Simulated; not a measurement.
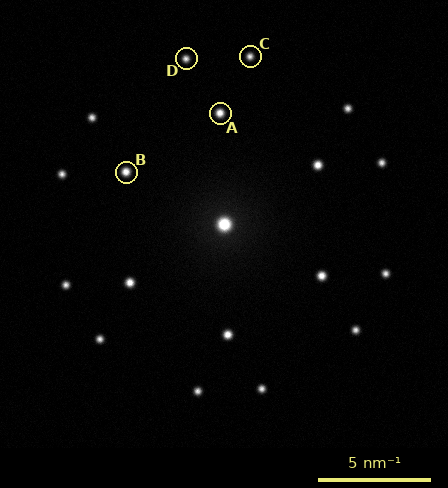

Kinematic zone-axis pattern, calculated for 80 keV electrons with B = 0.5 Å². The zone axis points towards the electron source and the pattern is seen from the source side.

Crystal: Rh, space group Pm-3n (No. 223), a = 4.918 Å. Structure: coordinates from a relaxation with DFT, RPBE, plane waves (420 eV) with PAW, scalar-relativistic; the starting structure was generated, so it need not be a known form of this composition.

```
atom  site  symmetry       x       y       z
  Rh    2a      m-3.  0.0000  0.0000  0.0000
  Rh    6c     -4m.2  0.2500  0.0000  0.5000
```

Spot A is indexed -2 1 1 and spot B -1 -1 2.

What are the indices of the remaining marked spots?

Answer. C = (5/3)A − (1/3)B = -3 2 1 (d = 1.314 Å). D = (4/3)A + (1/3)B = -3 1 2 (d = 1.314 Å).

Which zone axis is this?

Answer. The cross product of A and B is parallel to [111]; every spot obeys hu + kv + lw = 0.

What are the spacings of A and B and the angle between them?

Answer. d(A) = 2.008 Å, d(B) = 2.008 Å, and the angle is 60.0°.

Timing: the RPBE relaxation behind this (8 atoms in its input) took 18 s of wall time on 4 threads of Arm Neoverse V1, with a peak memory of 0.59 GiB. The host was shared, so the time is rough. The program was a development build.
